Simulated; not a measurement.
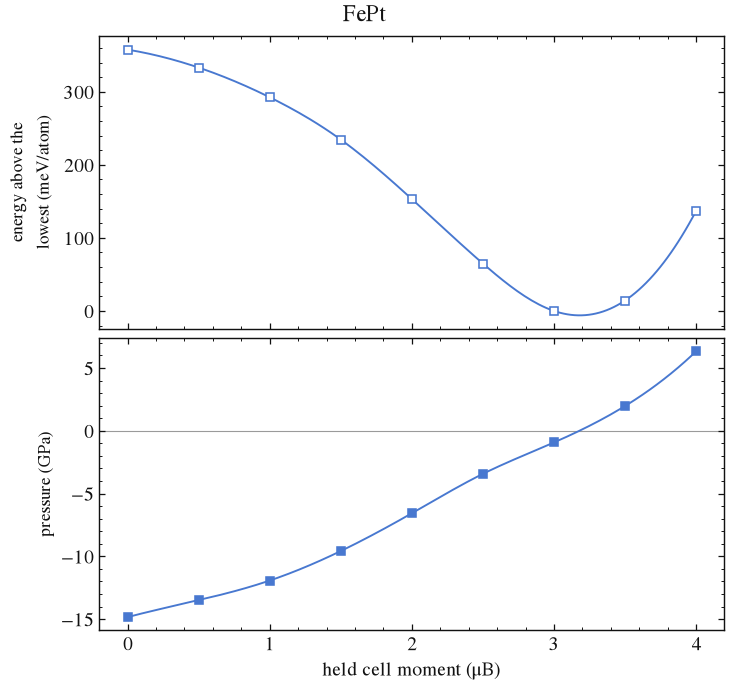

The plot gives the computed energy above the lowest and pressure against held cell moment for FePt, space group R-3m (No. 166) (cell built by us, not taken from a database).

Starting cell:
```
Fe Pt
1.0
     1.88293    1.88293    3.81393
     1.88293    3.81393    1.88293
     3.81393    1.88293    1.88293
Fe Pt
1 1
Cartesian
  0.0000 0.0000 0.0000
  3.7899 3.7899 3.7899
```

Computed with an electronic-structure code: fixed-spin-moment curve at fixed atoms: the total collinear moment of the cell is held, energies count from the lowest point of the curve, pressure is positive in compression; plane-wave DFT of a periodic cell. Level: PBE, collinear spin.

| setting | value |
| --- | --- |
| cell charge | 0 e |
| exact exchange fraction | 0 |
| potentials | PAW default |
| wave cutoff | 420 eV |
| k mesh | 18x18x18 |
| occupation rule | Gaussian |
| occupation width | 0.1 eV |

### Where is the energy above the lowest lowest, and are there other minima?

The lowest computed point is at held cell moment 3.0 μB (0 meV/atom), and no other minimum shows.

### What does the pressure do across the range?

It rises from −14.8 GPa at held cell moment 0.0 μB to 6.3 GPa at 4.0 μB, and changes sign near 3.2 μB.

Limits of the calculation: one run started without moments.

Timing: 9 timed runs behind this (PBE single point; inputs of 2 atoms) took 30 to 67 s of wall time each (median 57 s), on one thread of Intel Xeon Platinum 8259CL (Skylake/Cascade Lake). Launch command: `dft run input.yaml --threads 1 --pin off --max-ram 2560MiB --backend cpu --events-out ev --progress --plain --runs-dir out`. The hosts were shared, so the times are rough. The program was a development build.
